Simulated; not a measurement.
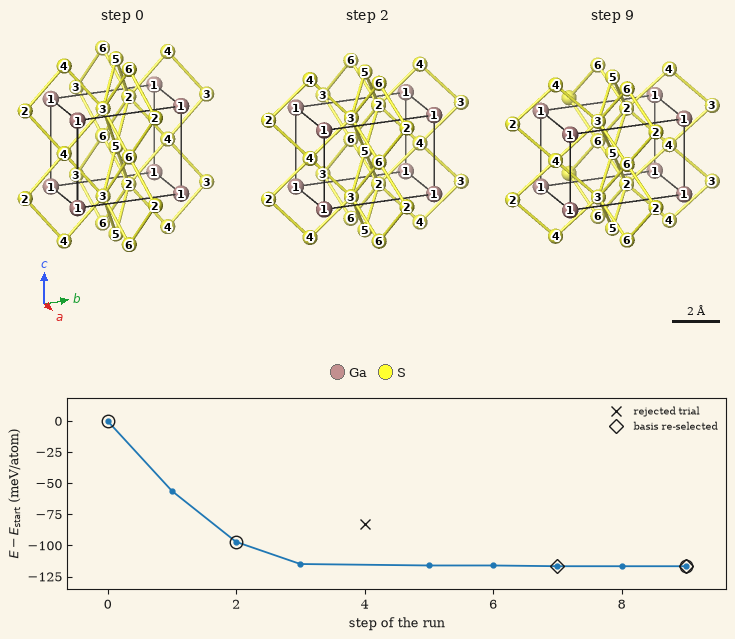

Frames of a relaxation of a crystal of GaS₅ (a generated structure, set up in P6/mmm), marked on the history of the run. A ball-and-stick model of the cell of the calculation, seen slightly off an axis.

All numbers below come from DFT PBE, scalar-relativistic, plane waves, PAW.

Input file:
```yaml
crystal:
  lattice:
    - [5.9348521278, 0.0, 0.0]
    - [-2.9674260639, 5.1397327104, 0.0]
    - [0.0, 0.0, 3.8270931514]
  atoms:
    - { symbol: Ga, position: [0.0, 0.0, 0.0] }
    - { symbol: S, position: [0.3333333333, 0.6666666667, 0.0] }
    - { symbol: S, position: [0.6666666667, 0.3333333333, 0.0] }
    - { symbol: S, position: [0.5, 0.0, 0.5] }
    - { symbol: S, position: [0.5, 0.5, 0.5] }
    - { symbol: S, position: [0.0, 0.5, 0.5] }
basis:
  ecutwfc: 420
kpoints:
  mp_grid: { grid: [6, 6, 10] }
hamiltonian:
  xc: pbe
scf:
  occupations: { method: gaussian, width: 0.1 }
output:
  forces: true
  stress: true
  eigenvalues: true
  write_density: true
  write_potential: true
  elf: true
  volumetric_format: npy
relax:
  adjacent_minimum: "off"
  f_tol: 0.01
  max_steps: 80
  cell: { stress_tol: 0.05 }
```

Run as
```bash
dft run input.yaml --threads 1 --pin off --max-ram 2560MiB --backend cpu --events-out ev --progress --plain --runs-dir out
```

What happens along the run?

Over 6 accepted moves (9 points after the start) the energy falls by 117 meV per atom. All forces vanish by symmetry, so only the cell relaxes. Pressure: 0.59 GPa at the start and 0.01 GPa at the end. The line search rejected the trial step at point 4 of the run, counted from 0. The SCF was repeated twice at an unchanged geometry on a basis and grid sized afresh for the cell, which shifted the energy by 0.6 meV per atom at most. The atoms keep their places relative to the cell (all moves are under 0.005 Å). Cell: a = b 5.935 → 6.531 Å (+10.0 %), c 3.827 → 3.306 Å (−13.6 %). Volume +4.6 %. Some distances before and after: S2–S4 2.568 → 2.507 Å. Bond angles that change, for instance: S2–S6–S3 83.7° → 97.5°, S4–S2–S4 96.3° → 82.5°, S4–S2–S5 70.6° → 81.3°. The space group stays P6/mmm (No. 191). Energy changes below include the shifts from bases selected anew. From step 0 to 2: volume +1.7 %, energy −97.1 meV per atom. From step 2 to 9: volume +2.9 %, energy −19.5 meV per atom.

```
step  E − E(0), meV/atom  pressure, GPa  volume, Å³/atom                      note
   0                0.00           0.59           19.457                          
   1              -56.14          -0.46           20.147                          
   2              -97.11           0.93           19.786                          
   3             -114.88           0.41           20.247                          
   4              -82.71          -4.48           22.407                  rejected
   5             -116.05           0.04           20.314                          
   6             -116.05           0.00           20.326                          
   7             -116.64           0.06           20.326  same geometry, new basis
   8             -116.65           0.01           20.353                          
   9             -116.65           0.01           20.353  same geometry, new basis
```

The PBE cell relaxation behind this (6 atoms in its input) took 3.2 min of wall time on one thread of Intel Xeon at 2.5 GHz (Skylake/Cascade Lake), with a peak memory of 0.48 GiB. The host was shared, so the time is rough. The program was a development build.
